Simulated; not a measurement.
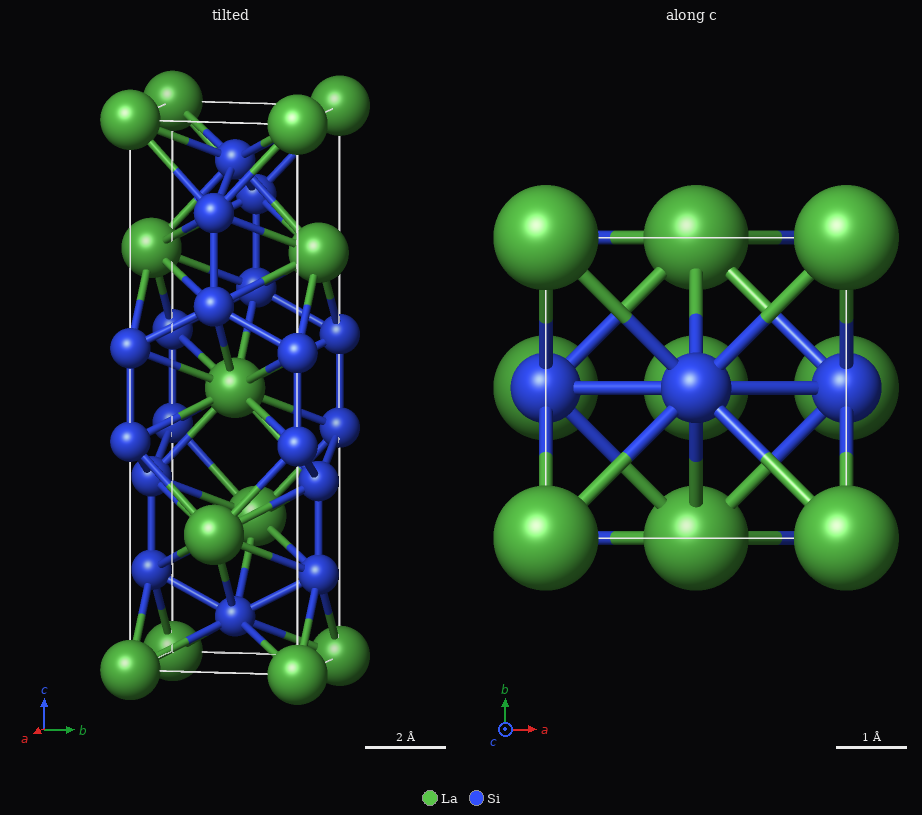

The crystal in a ball-and-stick representation, seen slightly off an axis and along the c axis. The conventional unit cell is outlined; an atom on or near a face, edge or corner is repeated at each equivalent position.

LaSi$_{2}$, space group I4_1/amd (No. 141), a = 4.331 Å, b = 4.331 Å, c = 13.911 Å, α = 90.00°, β = 90.00°, γ = 90.00°. The structure was taken from a structure type known for this compound. Earlier steps of the study may have refined or changed the cell and positions. A calculation with the program used it as input.

This one geometry was computed with an electronic-structure code (DFT, plane waves, PAW) at four levels of theory: LDA, PBEsol, PBE with spin-orbit coupling and r2SCAN.

Which level gives the highest pressure at this volume, and what does that say about its equilibrium volume?

Answer. Highest: PBE with spin-orbit coupling (0.0 GPa) and r2SCAN (0.1 GPa), which points to the largest equilibrium volume. Lowest, with the smallest volume: LDA (-4.3 GPa). Levels within 0.5 GPa of each other can't be told apart.

How does the band gap change with the level of theory?

Answer. All levels give a metal.

Collect the results in a table.

Answer.
| level | cutoff (eV) | k-mesh of the run's cell | gap (eV) | pressure (GPa) |
| --- | --- | --- | --- | --- |
| LDA | 420 | 10×10×10 | metal | -4.3 |
| PBEsol | 420 | 10×10×10 | metal | -2.7 |
| PBE with spin-orbit coupling | 420 | 10×10×10 | metal | 0.0 |
| r2SCAN | 500 | 10×10×10 | metal | 0.1 |

Gaps are taken on the k-mesh, the band path or extra points of each run.

Wall times with 6 atoms in the input: LDA single point, 5.4 s; PBEsol single point, 5.8 s; r2SCAN single point, 15 s; PBE single point with spin-orbit coupling, 47 s. They ran on 4 threads of Intel Xeon Platinum 8488C (Sapphire Rapids). Launch command: `dft run input.yaml --threads 4 --pin off --max-ram 8192MiB --backend cpu --events-out ev --progress --plain --runs-dir out`. Each time covers all that its run computed. The hosts were shared, so the times are rough. The program was a development build.
